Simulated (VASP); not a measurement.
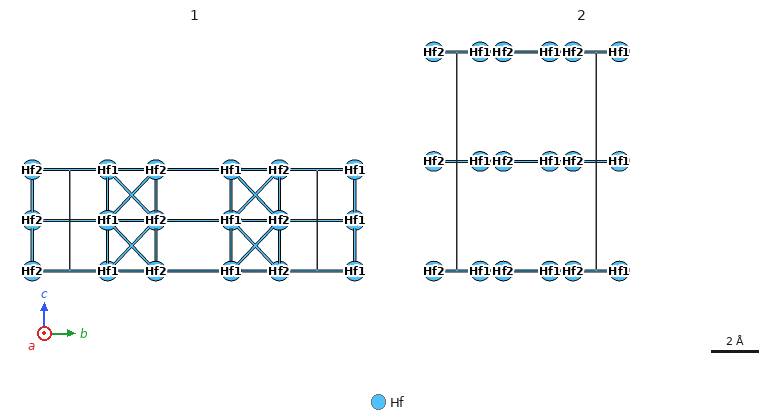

Two geometries of crystalline Hf (a generated structure, set up in Fmmm), drawn at one scale. One is the start of a relaxation, the other its converged end. Style: ball-and-stick. Shown: the conventional cell (4 times the calculation's cell), along the a axis. Lengths and directions refer to the drawn axes.

All numbers below come from VASP, Kohn-Sham DFT of a periodic cell, PBE, VASP PAW PBE potentials, recommended. (plane-wave cutoff 600 eV; k-point mesh 6 × 6 × 6; occupations gaussian; smearing width 0.1 eV; no spin polarisation)

**Which one is relaxed?**

Structure 1 is the relaxed one. The run lets cell and atoms move. The largest moves relative to the cell, 0.15 Å, are those of Hf1 and Hf2. Hf2 goes along +b. Cell: a 3.436 → 4.311 Å (+25.5 %), b 5.952 → 10.562 Å (+77.5 %), c 9.369 → 4.336 Å (−53.7 %). Volume +3.0 %. Among the contacts that change: Hf1–Hf1 3.436 → 5.704 Å, Hf1–Hf1 (another image) 4.990 → 3.057 Å, Hf1–Hf2 4.788 → 2.989 Å, Hf1–Hf2 (another image) 1.984 → 3.223 Å. New near contacts form: Hf1–Hf1 (4.99 → 3.06 Å), Hf1–Hf2 (4.79 → 2.99 Å), Hf2–Hf2 (4.99 → 3.06 Å). Among the angles between lasting bonds that change: Hf2–Hf1–Hf2 120.0° → 92.7°, Hf2–Hf1–Hf2 120.0° → 133.7°. The space group stays Fmmm (No. 69). Over 37 geometry steps the energy falls by 16.838 eV per cell of the calculation. The largest force component goes from 0.086 to 0.0091 eV/Å. Pressure: 94.45 GPa at the start and −0.09 GPa at the end.

Run time: the PBE cell relaxation behind this (2 atoms in its input) took 17 min on one MPI rank of Intel Xeon 6975P-C (Granite Rapids). Command: `mpirun -np 1 vasp_std > vasp.out`. The host was shared, so the time is rough.
